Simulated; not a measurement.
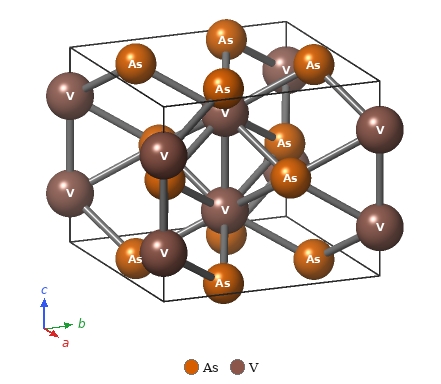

The figure gives a ball-and-stick picture of the atoms, viewed slightly off an axis. The conventional unit cell is drawn as a box. Cell: a = 6.08 Å, b = 6.08 Å, c = 5.23 Å, α = 90.00°, β = 90.00°, γ = 90.00°.

The picture shows a generated cell, made by putting these elements into a known structure type (the compound may or may not exist in this form); the geometry isn't optimised. It was the input of a calculation with the program.

### Caption:

Chemical formula VAs₂. Space group I4/mcm (No. 140), lattice body-centred tetragonal. In the cell are 4 V, 8 As, which makes 4 formula units. Each As atom has four V and one As (about 2.6 Å to V, 2.7 Å to As) around it. Each V atom is coordinated by eight As and two V (about 2.6 Å to As, 2.6 Å to V). The bonds build a three-dimensional framework.

Run with an electronic-structure code, DFT, PAW plane waves, r2SCAN, spin-orbit and these settings: a 500 eV plane-wave basis, k-points about 0.26 Å⁻¹ apart, Fermi-Dirac smearing of 0.1 eV, no moments seeded, so the run stays non-magnetic, spinor wavefunctions.

### Classify it as metallic or gapped, with the value.

A metal: bands cross the Fermi level.

### How charged are the atoms, by the Bader scheme?

V +1.01 e; As -0.50 e.

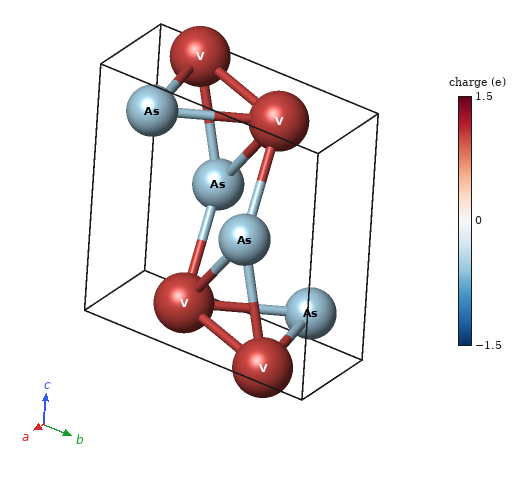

The atoms coloured by those charges. The run's cell of 6 atoms is drawn, so axes and origin can differ from the first picture.

### Has the structure come to rest?

No. The largest force is 0.79 eV/Å, on As. The pressure is -4.2 GPa. The stress isn't hydrostatic: its largest component is 6.8 GPa in size.

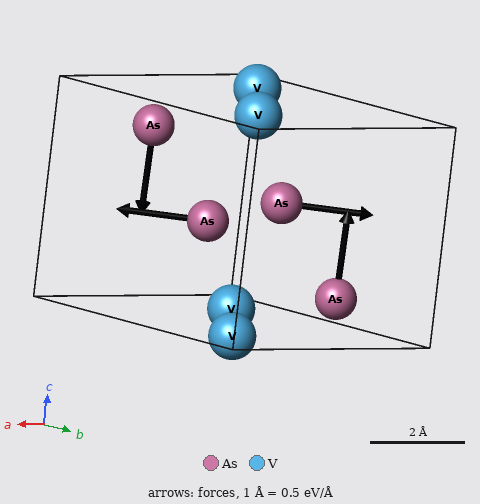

The forces as arrows. The run's cell of 6 atoms is drawn, so axes and origin can differ from the first picture.

The run behind this (6 atoms in its input) took 7.2 min of wall time on 2 threads (processor not recorded). The program was a development build.
